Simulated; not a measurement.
**ScCuO₂: density, localisation and related maps**

Input file:

```
crystal:
  lattice:
    - [1.5741088456, 0.8922392181, 4.9248750296]
    - [-1.602814033, 0.9419580611, 4.9248750296]
    - [0.0287051874, -1.8341972791, 4.9248750296]
  atoms:
    - { symbol: Cu, position: [1.0, 0.0, 0.0] }
    - { symbol: Sc, position: [0.5, 0.5, 0.5] }
    - { symbol: O, position: [0.2441013962, 0.2350455533, 0.2390687274] }
    - { symbol: O, position: [0.7558986038, 0.7649544467, 0.7609312726] }
kpoints:
  mp_grid: { grid: [10, 10, 10] }
  band_path:
    path:
      - [0.0, 0.0, 0.0]
      - [0.5, 0.5, 0.5]
      - [0.8102153253, 0.1897846747, 0.5]
      - [0.5, -0.1897846747, 0.1897846747]
      - [0.5, 0.0, 0.0]
      - [0.3448923373, -0.3448923373, 0.0]
      - [0.6551076627, 0.0, 0.3448923373]
      - [0.5, 0.0, 0.5]
      - [-0.046875, 0.255208, 0.260417]
    npoints: 1
hamiltonian:
  xc: pbe
scf:
  occupations: { method: fermi_dirac, width: 0.02 }
  n_extra_bands: 5
output:
  forces: true
  stress: true
  eigenvalues: true
  write_density: true
  write_potential: true
  elf: true
  volumetric_format: npy
```

Run with:

```sh
dft run input.yaml --threads 4 --pin off --max-ram 3686MiB --backend cpu --events-out ev --progress --plain --runs-dir out
```

Below, planes, directions and counts refer to the conventional cell (a = 3.13 Å, b = 3.18 Å, c = 5.25 Å, α = 72.70°, β = 72.79°, γ = 61.35°).

Space group P-1; started from the I-III-VI2 or I-V-VI2 ordering on rocksalt lattice prototype, which need not be the ambient phase; changed on purpose from its base cell (shear xy strain -3.1%); computed pressure about 4 GPa in this cell; computed without spin polarisation.

All numbers below come from DFT, PBE, plane waves, PAW.

In a PAW calculation such maps are meaningful between the atoms, not at the nuclei.

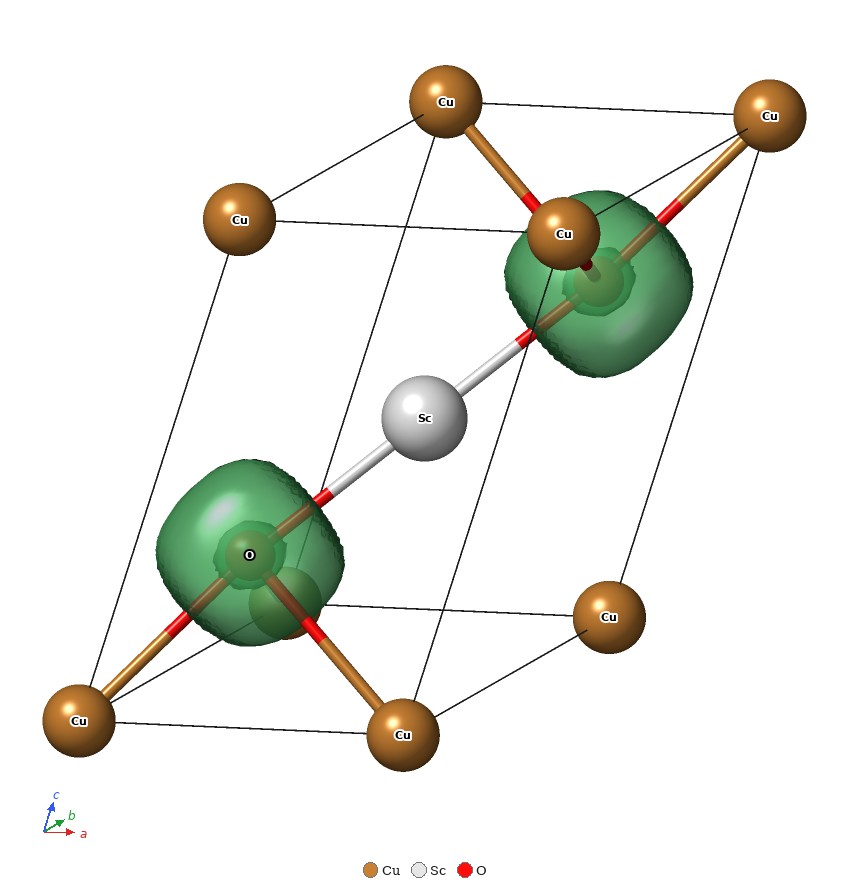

Figure 1. Isosurface of the ELF at 0.65 (green), seen at an oblique angle. Core shells and regions of very low density are left out. Sticks mark near contacts.

Question: Describe the localisation domains.

Answer: At this value the surface marks out two regions wrapped around O (the valence shell of each), counted in one cell of 4 atoms. Any copies at cell faces, edges or corners count once. Profiles from the grid: Sc–O (2.12 Å): the ELF peaks at about 0.80 in the valence shell of O, 0.6 Å from its nucleus, and drops to about 0.15 between the two atoms: no localised pair shows between them. Cu–O (2.27 Å): the ELF peaks at about 0.80 in the valence shell of O, 0.6 Å from its nucleus, and drops to about 0.10 between the two atoms (no shared electron pair shows on this line).

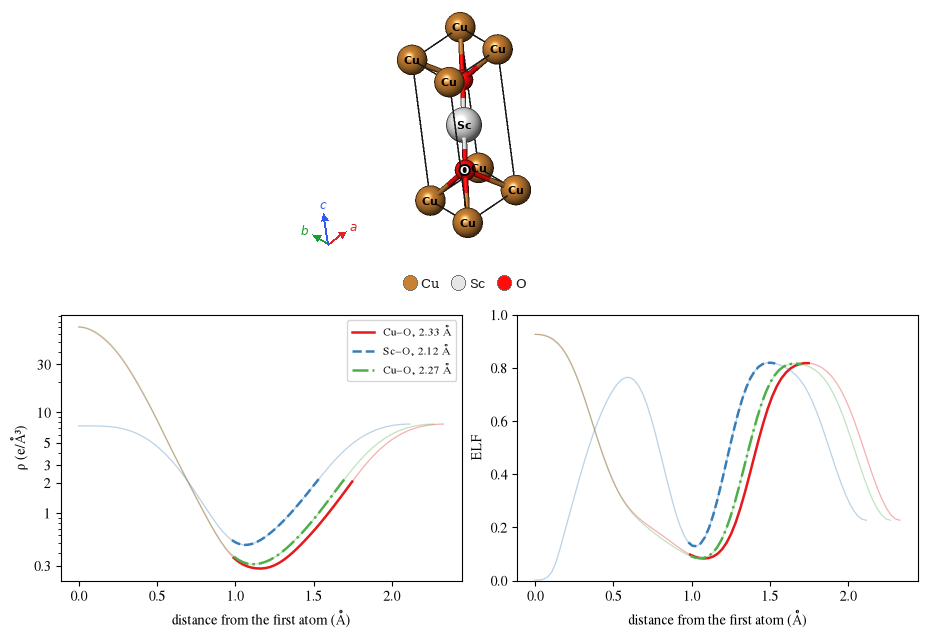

Figure 2. Valence charge density (pseudo) and electron localisation function along straight lines between neighbouring atoms. Thin, pale parts lie inside the atomic spheres. The structure is drawn too.

Question: Compare the contacts.

Answer: Cu–O (2.33 Å): the density is about 0.28 e/Å³ at the midpoint; the ELF is about 0.10 at the midpoint; no localised pair shows between them.
Sc–O (2.12 Å): ρ at the midpoint is about 0.48 e/Å³; the ELF peaks at about 0.80 in the valence shell of O, 0.6 Å from its nucleus, and drops to about 0.15 between the two atoms; no localised pair shows between them.
Cu–O (2.27 Å): the density is about 0.31 e/Å³ at the midpoint; the ELF peaks at about 0.80 in the valence shell of O, 0.6 Å from its nucleus, and drops to about 0.10 between the two atoms: no shared electron pair shows on this line.

Question: Does the calculation make it a metal, or give it a gap?

Answer: It is gapped, with a Kohn–Sham gap of 0.88 eV at the computed k-points, an upper bound to the gap of this method.

Time and hardware: the PBE single point behind this (4 atoms in its input) needed 7.2 s of wall time on 4 threads (processor not recorded). The program was a development build.
